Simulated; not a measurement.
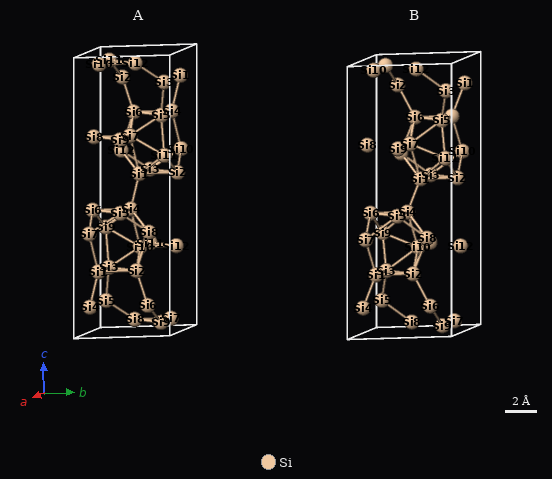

Two geometries of solid Si (built on the alpha-boron_166 type) (coarse preliminary run), drawn at one scale. One is the start of a relaxation, the other its converged end. The picture is a ball-and-stick view of the conventional cell (3 times the calculation's cell), seen slightly off an axis. Lengths and directions refer to the drawn axes.

Theory: DFT PBEsol, scalar-relativistic, plane waves, PAW. Settings: plane-wave cutoff 420 eV; k-point mesh 3 × 3 × 3; occupations gaussian; smearing width 0.1 eV; no spin polarisation; cell and atoms relaxed; force threshold 0.04 eV/Å; at most 70 steps.

### Which geometry has the lower energy?

Structure A is the relaxed one. Case: alpha-boron type (R-3m, No. 166). The largest moves relative to the cell, 0.20 Å, are those of Si7, Si8, Si9, Si10, Si11 and Si12. Si12 goes along [−1 −2 −1]. The drawn cell changes as follows: a = b 7.039 → 6.497 Å (−7.7 %), c 18.006 → 18.522 Å (+2.9 %); the volume changes by −12.4 %. Some distances before and after: Si10–Si11 2.882 → 2.449 Å, Si1–Si11 2.586 → 2.448 Å, Si1–Si7 2.577 → 2.699 Å, Si7–Si11 2.555 → 2.639 Å. Among the angles between lasting bonds that change: Si4–Si1–Si7 129.2° → 143.2°, Si2–Si1–Si4 115.0° → 106.0°, Si10–Si8–Si11 108.9° → 100.2°. The space group stays R-3m (No. 166). Over 4 accepted moves (6 points after the start) the energy falls by 121 meV per atom. The largest force component goes from 0.51 to 0.024 eV/Å. The pressure goes from −3.38 to −0.01 GPa. The line search rejected the trial step at point 2 of the run, counted from 0. At 1 point the geometry stayed and the basis and grid were re-selected for the new cell (energy shift of 0.1 meV per atom at most each time). The run took roughly 40 core-seconds on a shared host.
